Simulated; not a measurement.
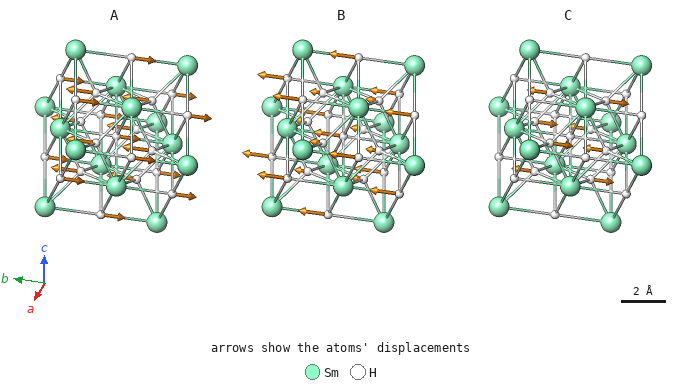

Modes of solid SmH3 (a generated structure), space group Fm-3m (No. 225), at the zone centre (one member of each degenerate set). Displacements are drawn as orange arrows; their common scale and sign are arbitrary. The picture is a ball-and-stick view of the conventional cell (4 times the calculation's cell), seen from a free direction. Lengths and directions refer to the drawn axes.

Theory: DFT PBE, scalar-relativistic, plane waves, PAW; 4f electrons in the core of a trivalent norm-conserving potential.

The frequencies depend somewhat on the k-mesh and the smearing.

**Give the symmetry species and the selection rules of each.**

A is T₁u, infrared-active by symmetry (1002 cm⁻¹). B is T₁u, infrared-active by symmetry (220i cm⁻¹). C is T₂g, Raman-active by symmetry (1005 cm⁻¹). The crystal has a centre of inversion, so no mode is both. In a metal the free carriers screen the infrared response.

The PBE phonon run behind this took 11 min of wall time on one thread of Intel Xeon at 2.7 GHz, with a peak memory of 1.8 GiB. The host was shared, so the time is rough. The program was a development build.
